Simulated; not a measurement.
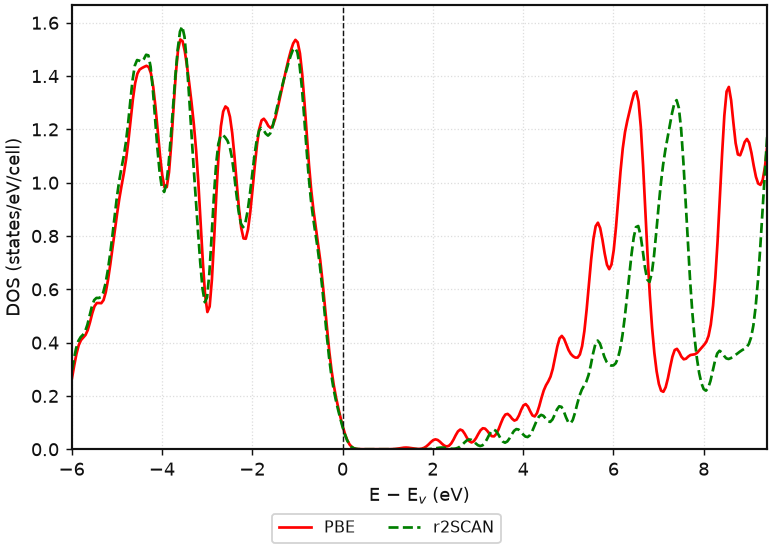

Total densities of states of MgO, space group P4/mmm, 2 atoms in the cell, CsCl type, biaxial (xy) strain +5.0%, by two methods on the same cell. The curves are built from the levels of the k mesh with Gaussians 0.3 eV wide, which also blur the band edges. Each is counted from its own valence-band top.

Q: How do the methods compare?

A: PBE gives a gap of 1.41 eV and r2SCAN gives a gap of 2.20 eV.

Settings. PBE: DFT, PBE, plane waves, PAW, no spin polarisation, 10×10×10 k mesh, 420 eV cutoff, Fermi-Dirac smearing of 0.02 eV. r2SCAN: DFT, r2SCAN, plane waves, PAW, no spin polarisation, 10×10×10 k mesh, 500 eV cutoff.

Cost: of two timed runs behind this, the shorter took 0.84 s of wall time and the longer 1.6 s, on 4 threads of Intel Xeon Platinum 8259CL (Skylake/Cascade Lake). Shared hosts; development build.
